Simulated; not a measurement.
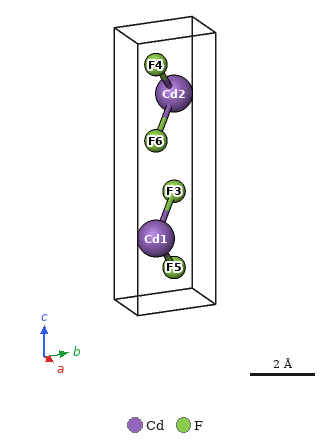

Fig. 1: The structure as given in the input (ball-and-stick view of the cell of the calculation, seen slightly off an axis; atoms are numbered from 1 in the order of the input).

**Band-structure calculation, with input and output: CdF2 (part 1 of 2)**

System: CdF2 (6 atoms in the cell).
Method: DFT, r2SCAN+rVV10, plane waves, PAW, no spin polarisation.

The structure was built on a prototype by a generator. The geometry comes from this level: r2scan-rvv10. Figures and captions count atoms from 1; the log counts them from 0 in places.

**Input**
```yaml
crystal:
  lattice:
    - [3.3188756859, 0.0, 0.0]
    - [-1.6594378429, 2.874230656, 0.0]
    - [0.0, 0.0, 8.6231018904]
  atoms:
    - { symbol: Cd, position: [0.6666666667, 0.3333333333, 0.2500009503] }
    - { symbol: Cd, position: [0.3333333333, 0.6666666667, 0.7499990497] }
    - { symbol: F, position: [0.3333333333, 0.6666666667, 0.3903252954] }
    - { symbol: F, position: [0.6666666667, 0.3333333333, 0.8903255318] }
    - { symbol: F, position: [0.3333333333, 0.6666666667, 0.1096744682] }
    - { symbol: F, position: [0.6666666667, 0.3333333333, 0.6096747046] }
kpoints:
  mp_grid: { grid: [12, 12, 4] }
  band_path:
    path:
      - [0.0, 0.0, 0.0]
      - [0.5, 0.0, 0.0]
      - [0.3333333333, 0.3333333333, 0.0]
      - [0.0, 0.0, 0.5]
      - [0.5, 0.0, 0.5]
      - [0.3333333333, 0.3333333333, 0.5]
    npoints: 1
hamiltonian:
  xc: r2scan
  dispersion: rvv10
scf:
  occupations: { method: fermi_dirac, width: 0.03 }
  n_extra_bands: 5
output:
  forces: true
  stress: true
  eigenvalues: true
  write_density: true
  write_potential: true
  elf: true
  volumetric_format: npy
```

Hardware: 2 threads of Intel Xeon @ 2.70GHz, 189 GiB of memory available, shared host.

Launched with:
```bash
dft run input.yaml --threads 2 --pin off --max-ram 2211MiB --backend cpu --events-out ev --progress --plain --runs-dir out
```

**The program's output**
```
Warning: the atoms were moved onto the symmetric positions of the space group found under crystal.symmetry.tolerance 1.0e-5 (fractional; no operation is sought that the atoms, as they stand in a round, miss by more than twice it, and no atom is moved by as much as it), and the run uses the moved positions. Before a round's move an operation carried an atom to 1.64e-5 Å from where it should land, the largest such distance. Atom 0 (counting from 0) moved farthest, by 8.19e-6 Å; the longest move in fractions of the cell, of whichever atom, is 0.09 of the tolerance, in 1 round. To run the atoms as typed, lower crystal.symmetry.tolerance until the operations that they miss are no longer found, or set crystal.symmetry.detect: false (a key that needs symmetry detection or time reversal refuses this as the deck is read). The positions used, in the order of the run's atom list: position: [0.6666666666666666, 0.3333333333333333, 0.25]; position: [0.3333333333333333, 0.6666666666666666, 0.75]; position: [0.3333333333333333, 0.6666666666666666, 0.39032541359999995]; position: [0.6666666666666666, 0.3333333333333333, 0.8903254136]; position: [0.3333333333333333, 0.6666666666666666, 0.10967458639999998]; position: [0.6666666666666666, 0.3333333333333333, 0.6096745863999999]; The lattice was moved too: crystal.lattice keeps the space group found at crystal.symmetry.tolerance 1.0e-5 only nearly: the operation that it misses by the most changes a squared length by the fraction 3.48e-11. The run uses the lattice that is a stretch of the typed one, with no rotation, onto the one that keeps every operation to a double's rounding (on a very oblique basis the stretch itself rounds by more); the deck's lattice vector that moved farthest moved by 2.92e-11 Å. To run the lattice as typed, set crystal.symmetry.detect: false, as for the atoms. crystal.lattice made exact, in Å and degrees: [[3.3188756859046746, -2.886749935624514e-11, 0.0], [-1.6594378429273373, 2.8742306560103854, 0.0], [0.0, 0.0, 8.6231018904]]. Pasted over the deck's crystal.lattice, beside positions in fractional coordinates, it runs the same cell (given as lengths and angles, that cell in the form's own orientation, a rigid turn of the misfit's size from the one run here, for which a checkpoint.post_process_only pass over this run's state can be refused: where this run relaxes nothing, give such a pass this deck's own crystal.lattice, as typed; behind a relaxation, as crystal.lattice, the state's own cell, identity.cell in its checkpoint.json), and a matrix so pasted ends this notice, except on a very skew basis of the lattice, where the rounding of the pasted numbers themselves can read as a misfit: the cell is then moved again, and that move is told again. The lattice as run is in this notice's lattice.as_run_ang field (Run.prep()["deck_notices"] in Python, the deck_notice line of an events file, deck_notices of dft run --dry-run=json, or deck_notices in record.json in the deck's checkpoint.write directory).
scf.n_extra_bands = 5 over 34 filled bands (N_el = 68.0): the run solves 39 bands
Engine: dft, x86_64-unknown-linux-gnu
Pseudopotentials: kind: paw
Pseudopotential: Cd, paw, valence charge 20, recommended cutoff 500 eV (meta_gga), Cd.paw
Pseudopotential: F, paw, valence charge 7, recommended cutoff 500 eV (meta_gga), F.paw
Functional definition: r2SCAN+rVV10
  parameter k0 = 0.174
  parameter k1 = 0.065
  parameter a1 = 4.9479
  exchange = r2scan_x(k0 = k0, k1 = k1, a1 = a1)
  correlation = r2scan_c + rvv10(11.95, 0.0093)
Crystal: 6 atoms, lattice volume = 82.258 Å³
Basis set: ecut = 500 eV, 2047 PW (Γ), exchange–correlation on 120×120×288 points (64 copies of the dense FFT grid, shifted against one another)
Bands: 39, of which v1, the nominal top of the filled ones, is band 34 counted from 1 (33 counted from 0)
Symmetry: 24 space group operations
Space group: P63/mmc (ITA 194), of the structure as read, at distance tolerance 4.3e-5 Å
k-points: 57 of 576
Non-local potential: Cd, projectors of the file, l = 0: 3, l = 1: 2, l = 2: 2, l = 3: 1
Non-local potential: F, projectors of the file, l = 0: 2, l = 1: 2, l = 2: 1
PAW form: soft (Blöchl's): semilocal exchange-correlation on the pseudo side does not see the compensation charge
rVV10 density: all electrons in the spheres
PAW frozen core: Cd, regenerated for the run's functional (the file was generated under x = pbe(κ = 0.804, μ = 0.2195149727645171), c = pbe(β = 0.06672455060314922))
PAW frozen core: F, regenerated for the run's functional (the file was generated under x = pbe(κ = 0.804, μ = 0.2195149727645171), c = pbe(β = 0.06672455060314922))
PAW one-centre angular grid: Cd, 590 points (default); XC on 160 Gauss nodes
PAW one-centre angular grid: F, 302 points (default); XC on 160 Gauss nodes
Initial density: superposition of atomic densities (neutral atoms: chi_scale 0, normalization atom), corrected by the library's trained network
Initial wavefunctions: pseudopotential atomic-orbital guess
Functional: x = r2scan, c = r2scan + rvv10(b = 11.95, C = 0.0093); τ floored in thin density (d = 2e-4 eV/Å³)
SCF iter   1: F=—  HF=-19771.738152 eV  |F-HF|=—  |Δ(HF+E_count)|=         —  Δρ=1.01e-2  dr2=6.95e-2  dr2_τ=1.51e-1  ethr=1.77e-3  ⟨swp⟩=6.1  Hψ=8090  notcnv=0
preconditioner: auto → Resta (q_TF=auto, 2.643 Å⁻¹)  ε∞=4.7  [insulator: Δε(μ)=2.764 eV  Ē_g=15.323 eV  σ=0.030 eV  W_gap=1.00  n_scr=36 (ndim 8)  ℏωp=29.5 eV  f_vac=0.137  D(μ)=0.00/eV (n_scr^D=0)  ε∞_Penn≈4.7]
SCF iter   2: F=—  HF=-19771.802385 eV  |F-HF|=—  |Δ(HF+E_count)|=   6.42e-2  Δρ=5.12e-3  dr2=1.16e-2  dr2_τ=2.42e-3  ethr=1.02e-4  ⟨swp⟩=3.0  Hψ=4556  notcnv=0  defer=57
SCF iter   3: F=—  HF=-19771.802321 eV  |F-HF|=—  |Δ(HF+E_count)|=   6.41e-5  Δρ=1.77e-3  dr2=2.35e-3  dr2_τ=2.76e-4  ethr=1.71e-5  ⟨swp⟩=2.0  Hψ=2388  notcnv=0  defer=57
SCF iter   4: F=—  HF=-19771.802042 eV  |F-HF|=—  |Δ(HF+E_count)|=   2.80e-4  Δρ=3.64e-4  dr2=8.93e-5  dr2_τ=9.69e-6  ethr=3.46e-6  ⟨swp⟩=2.0  Hψ=2727  notcnv=0  defer=57
SCF iter   5: F=—  HF=-19771.802064 eV  |F-HF|=—  |Δ(HF+E_count)|=   2.20e-5  Δρ=1.18e-4  dr2=1.14e-5  dr2_τ=7.50e-7  ethr=1.31e-7  ⟨swp⟩=2.2  Hψ=3393  notcnv=0  defer=57
SCF iter   6: F=—  HF=-19771.802062 eV  |F-HF|=—  |Δ(HF+E_count)|=   1.73e-6  Δρ=2.94e-5  dr2=3.88e-7  dr2_τ=7.20e-8  ethr=1.67e-8  ⟨swp⟩=2.1  Hψ=3008  notcnv=0  defer=57
SCF iter   7: F=—  HF=-19771.802062 eV  |F-HF|=—  |Δ(HF+E_count)|=   2.89e-7  Δρ=1.21e-5  dr2=1.04e-7  dr2_τ=5.62e-9  ethr=1.47e-10  ⟨swp⟩=12.7  Hψ=14990  notcnv=0
SCF iter   8: F=-19771.802062 eV  HF=-19771.802062 eV  |F-HF|=4.98e-10  |Δ(HF+E_count)|=   1.86e-8  Δρ=1.83e-6  dr2=2.18e-9  dr2_τ=1.53e-10  ethr=1.47e-10  ⟨swp⟩=7.0  Hψ=12365  notcnv=0
SCF 1 converged in 8 iterations: F = -19771.802062 eV  dr2 = 2.18e-9
  greatest PAW one-centre occupation: 1.002 electrons in one spin orbital (limit 2), on the Cd atom at site 1 (counted from 0), in its partial waves of l = 1
```

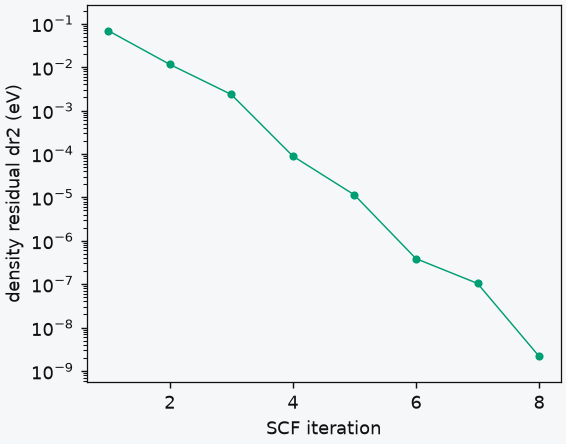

Fig. 2: Convergence of the self-consistent field: density residual dr2 against the SCF iteration. The residual falls at every step.

```
NSCF: frozen V_eff on 6 k-points
SCF converged after 8 iterations
Free energy (F): -19771.802062 eV
Harris-Foulkes:  -19771.802062 eV  (|F-HF|=4.98e-10)
Internal energy: -19771.802062 eV  (E = F + TS)
E sigma→0 (E₀):  -19771.802062 eV
Fermi energy:    6.741265 eV
--- Per-component energies (eV) ---
  E_band       = -1104.761295
  E_kinetic    = 1842.725779
  E_local      = -9027.484580  (includes V_loc(G=0)·N_el)
  E_nonlocal   = 366.690919
  E_hartree    = 4002.370454
  E_xc         = -646.754487
  E_vxc        = -950.672013  (∫ρ·V_xc dr)
  E_paw        = -9029.392854  (= ΣΔE_a)
  E_vpaw       = -1408.403930  (= ΣTr[D̂ρ^β])
  E_aug_tail   = 0.002667  (compensation charges beyond the density's cutoff)
  E_vtau       = 67.636895  (kinetic-family band-sum trace: ∫τ·v_τ [+ j·A + Jᵃ·Aᵃ] dr)
  E_ewald      = -7278.704853
  E_core_change = -1.255107  (= ΣΔE_core)
  E_smearing   = -0.000000  (= −TS)
  E_closure    = -0.000000  (closes the sum)
  Σ components = -19771.802062   (vs F -19771.802062, Δ=0.00e0)
--- Forces (eV/Å), atoms counted from 1 ---
  atom   1  Cd     0.00000000     0.00000000     0.00000000
  atom   2  Cd    -0.00000000    -0.00000000    -0.00000000
  atom   3  F      0.00000000     0.00000000     0.00242763
  atom   4  F     -0.00000000     0.00000000     0.00242763
  atom   5  F      0.00000000    -0.00000000    -0.00242763
  atom   6  F     -0.00000000    -0.00000000    -0.00242763
  max |Σ_I F_I| component: 1.73e-18 eV/Å
--- Stress (GPa, compression-positive) ---
        0.001901       0.000000       0.000000
        0.000000       0.001901       0.000000
        0.000000       0.000000      -0.020543
  P = ⅓ Tr σ = -0.0056 GPa (-0.056 kbar)
--- Band table (eV; the first three rows and the last of 57) ---
  k-point 0: bands = ["-96.3635", "-96.3635", "-56.5879", "-56.5879", "-56.5879", "-56.5879", "-56.4979", "-56.4979", "-16.6285", "-16.2579", "-16.1153", "-15.7090", "-0.7625", "-0.5840", "-0.5840", "-0.5656", "-0.5656", "-0.3574", "0.0103", "0.0103", "0.0708", "0.0708", "2.7705", "2.7815", "3.9409", "4.2965", "4.2965", "4.3754", "4.3754", "4.6184", "4.6184", "4.6209", "4.6209", "5.1093", "7.9806", "9.5659", "13.6515", "16.0756", "20.3879"]
  k-point 1: bands = ["-96.3635", "-96.3635", "-56.5879", "-56.5879", "-56.5879", "-56.5879", "-56.4979", "-56.4979", "-16.5968", "-16.3714", "-15.9966", "-15.7459", "-0.7063", "-0.5816", "-0.5816", "-0.5687", "-0.5687", "-0.4201", "0.0195", "0.0195", "0.0623", "0.0623", "2.7578", "2.7579", "4.1119", "4.3071", "4.3071", "4.3627", "4.3627", "4.6197", "4.6197", "4.6217", "4.6217", "4.9178", "8.2261", "9.3243", "13.9665", "15.6194", "20.9987"]
  k-point 2: bands = ["-96.3635", "-96.3635", "-56.5879", "-56.5879", "-56.5879", "-56.5879", "-56.4979", "-56.4979", "-16.5062", "-16.5062", "-15.8493", "-15.8493", "-0.5755", "-0.5755", "-0.5755", "-0.5755", "-0.5665", "-0.5665", "0.0412", "0.0412", "0.0412", "0.0412", "2.7417", "2.7417", "4.3339", "4.3339", "4.3339", "4.3339", "4.5055", "4.5055", "4.6217", "4.6217", "4.6217", "4.6217", "8.7765", "8.7765", "14.7354", "14.7354", "22.2807"]
  k-point 56: bands = ["-96.3628", "-96.3628", "-56.5975", "-56.5975", "-56.5967", "-56.5967", "-56.4961", "-56.4961", "-16.2643", "-16.2643", "-15.8602", "-15.8602", "-0.6463", "-0.6463", "-0.1349", "-0.1349", "0.0418", "0.0418", "0.2495", "0.2495", "0.3884", "0.3884", "2.2345", "2.2345", "2.5480", "2.5480", "2.9161", "2.9161", "3.9264", "3.9264", "4.8061", "4.8061", "5.0498", "5.0498", "13.9791", "13.9791", "14.2809", "14.2809", "18.1509"]
```

**File bands.tsv**
```
# k_distance	band_0	band_1	band_2	band_3	band_4	band_5	band_6	band_7	band_8	band_9	band_10	band_11	band_12	band_13	band_14	band_15	band_16	band_17	band_18	band_19	band_20	band_21	band_22	band_23	band_24	band_25	band_26	band_27	band_28	band_29	band_30	band_31	band_32	band_33	band_34	band_35	band_36	band_37	band_38
# fermi_ev = 6.741265
# lock_threshold_ev = 1e-6
# [0, 0, 0] at k_distance = 0.000000
# [0.5, 0, 0] at k_distance = 1.093020
# [0.3333333333, 0.3333333333, 0] at k_distance = 1.724076
# [0, 0, 0.5] at k_distance = 3.037718
# [0.5, 0, 0.5] at k_distance = 4.130739
# [0.3333333333, 0.3333333333, 0.5] at k_distance = 4.761794
# levels_relative_to = fermi_ev
# free_energy_ev = -19771.802062
# largest_residual_norms_ev = 5.504e-4 4.649e-4 2.515e-4 2.736e-4 2.590e-4 3.231e-4 2.560e-4 2.674e-4 6.646e-5 5.751e-4 1.133e-4 1.251e-4 1.715e-4 8.205e-4 1.697e-4 8.362e-4 1.374e-4 1.963e-4 1.780e-4 8.189e-4 2.819e-4 2.976e-4 3.761e-4 4.094e-4 7.782e-4 8.969e-4 7.740e-4 8.982e-4 1.132e-3 6.736e-4 7.964e-4 8.788e-4 8.633e-4 7.913e-4 1.284e-3 1.586e-3 1.262e-3 1.032e-3 2.891e-3
0.000000	-103.104788	-103.104786	-63.329152	-63.329152	-63.329143	-63.329143	-63.239191	-63.239125	-23.369782	-22.999195	-22.856551	-22.450227	-7.503729	-7.325250	-7.325250	-7.306915	-7.306915	-7.098697	-6.730960	-6.730960	-6.670434	-6.670434	-3.970807	-3.959786	-2.800396	-2.444779	-2.444779	-2.365898	-2.365898	-2.122844	-2.122844	-2.120330	-2.120330	-1.631981	1.239327	2.824662	6.910237	9.334319	13.646604
```

Cost: the r2SCAN+rVV10 single point behind this (6 atoms in its input) took 25 s on 2 threads of Intel Xeon at 2.7 GHz. The machine was shared with other jobs. The program was a development build.
